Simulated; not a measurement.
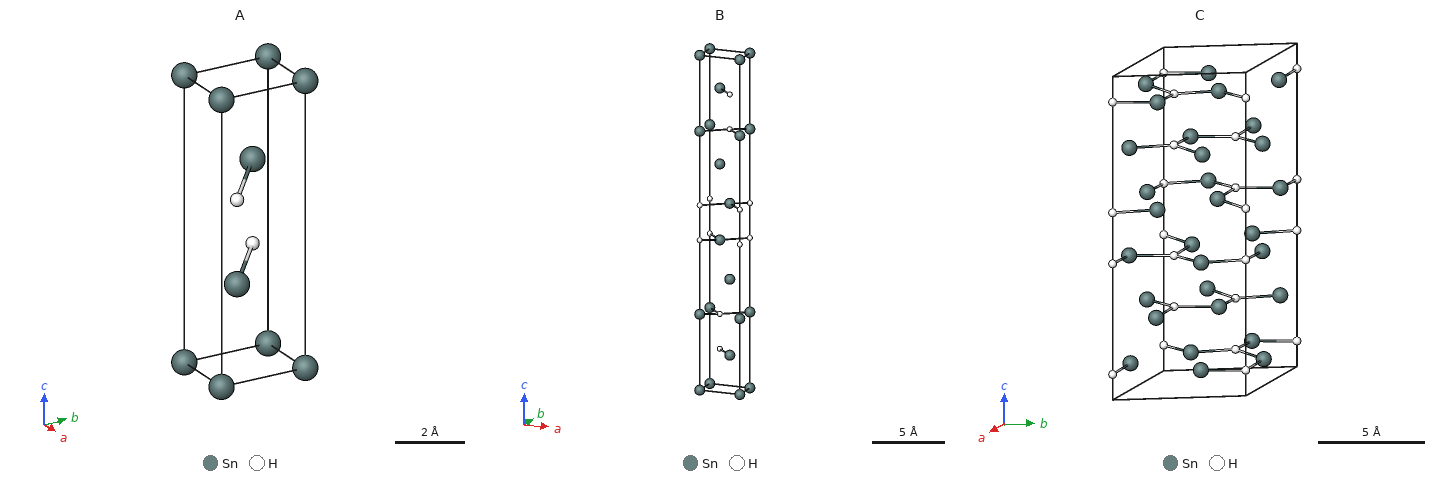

Three structures of Sn3H2, each relaxed to rest (conventional cells in solid outline, small ones repeated, each panel with its own scale). Method: DFT PBE, scalar-relativistic, plane waves, PAW, without spin polarisation.

### Name the structure in each panel.

A: 5 atoms a cell on a primitive hexagonal lattice, P-3m1; B: 15 atoms a cell on a rhombohedral (trigonal R) lattice, R-3m; C: 30 atoms a cell on a rhombohedral (trigonal R) lattice, R-3c.

### Rank them by energy, lowest first.

C, then B (+39 meV/atom) and A (+58 meV/atom), energies at zero smearing.

### Collect the results in a table.

| panel | structure | E − E(lowest) (meV/atom) | volume (Å³/atom) | gap (eV) |
| --- | --- | --- | --- | --- |
| C | R-3c | 0 | 18.6 | metal |
| B | R-3m | 39 | 18.7 | metal |
| A | P-3m1 | 58 | 19.2 | metal |

Some of these may be structure types tried for this composition rather than known phases, and the most stable form need not be among them. Gaps are taken on the k-mesh, the band path or extra points of each run.

Timing: 3 timed runs behind this (PBE cell relaxation; inputs of 5 to 10 atoms) needed 81 s to 7.1 min of wall time each, on one thread of Intel Xeon 6975P-C (Granite Rapids) or Intel Xeon Platinum 8259CL (Skylake/Cascade Lake). The hosts were shared with other jobs. The program was a development build.
